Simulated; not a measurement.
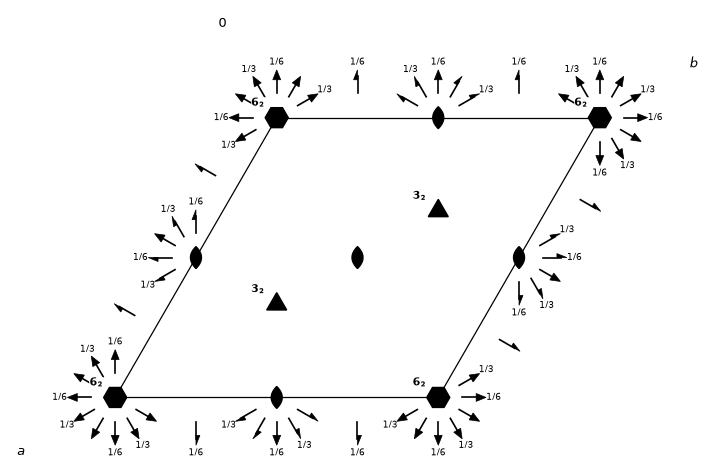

Symmetry elements of a space group, projected down c, computed from the operations of a computed or model structure of composition Si, which need not be its known form.

Symbols follow the International Tables: origin at the upper left, the third axis towards the viewer; heavy, dashed, dotted, dash-dotted and dash-dot-dot lines are mirror, in-plane glide, out-of-plane glide, diagonal (n; with arrows d) and double (e) glide planes seen edge on; arrows at the rim are 2 (full head) and 2₁ (half head) axes in the plane; the corner sign is a plane parallel to the page; fractions are heights. Handed screw axes carry their printed symbol instead of tails.

Which space group is it?

Answer. P6_222 (No. 180); primitive hexagonal, point group 622, 12 general positions a cell.

List the elements shown.

Answer. 6₂ axes along c at (0, 0); 3₂ axes along c at (1/3, 2/3), (2/3, 1/3); 2 axes along c at (0, 1/2), (1/2, 0), (1/2, 1/2); 2 axes along [1 1 0] at height 1/3; 2 axes along [1 2 0] at height 0; 2 axes along [2 1 0] at height 1/6; 2 axes along [−1 1 0] at height 1/3; 2 axes along a at height 0; 2 axes along b at height 1/6; 2₁ axes along [1 1 0] at height 1/3; 2₁ axes along [1 2 0] at height 0; 2₁ axes along [2 1 0] at height 1/6; 2₁ axes along [−1 1 0] at height 1/3; 2₁ axes along a at height 0; 2₁ axes along b at height 1/6. Heights repeat every half period; positions are (a, b) fractions, modulo 1.

Run time: the PBE cell relaxation behind this (3 atoms in its input) needed 11 s on one thread of AMD EPYC 9R14 (Zen 4), with a peak memory of 0.45 GiB. Launch command: `dft run input.yaml --threads 1 --pin off --max-ram 2560MiB --backend cpu --events-out ev --progress --plain --runs-dir out`. The host was shared, and the program was a development build.
